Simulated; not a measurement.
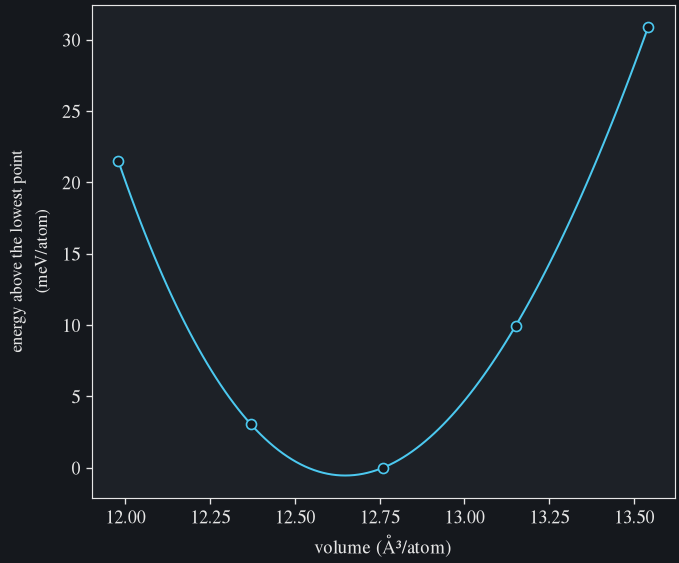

Plotted: energy above the lowest point against volume for TeO₂, space group Fm-3m (No. 225) (one of a set of cubic test structures, which need not be the stable phase).

Calculation (development build): equation of state of a cubic crystal from periodic Kohn-Sham density functional theory without spin, third-order Birch-Murnaghan fit to the free energies; pressure of the converged LAPW basis. Level: r2SCAN.

structure type fluorite; atoms in cell 3; space group number 225; lattice centring face-centred primitive; k mesh 11×11×11; occupation method Fermi–Dirac; occupation width 0.1 eV; datasets all-electron LAPW; density tolerance 1e−09 eV; bands 24; nucleus point; search for lower states default.

How stiff is the solid, and where is its volume at rest?

Answer. A third-order Birch–Murnaghan fit gives V0 = 12.65 Å³/atom, B0 = 181 GPa and B′ = 4.5.

Note: cubic model structure, not the ambient form.
